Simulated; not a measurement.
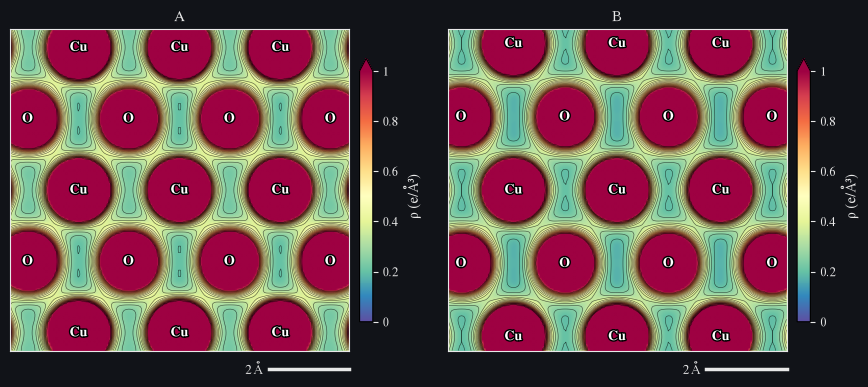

CuO. The valence charge density (pseudo) of two cells that differ in size, on the (101) plane of each (indices in the axes of the calculation cell), at one length scale and on one colour scale; one has 8.0 and the other 8.6 Å³ an atom.

These are results of an electronic-structure code, Kohn-Sham DFT of a periodic cell, PBE, built-in PAW, not measurements.

Which is the denser cell? Describe the effect of the change.

Answer. Panel A is the smaller cell, by 8 % in volume. From the larger cell to the smaller, the shortest Cu–O contact goes from 2.24 to 2.18 Å, and the density at its midpoint from 0.35 to 0.39 e/Å³; the pressure goes from 11 to 33 GPa.

Timing: of two timed runs behind this (PBE single point), the shorter took 0.89 s of wall time and the longer 1.1 s, on 2 threads of Intel Xeon Platinum 8488C (Sapphire Rapids). Shared hosts; development build.
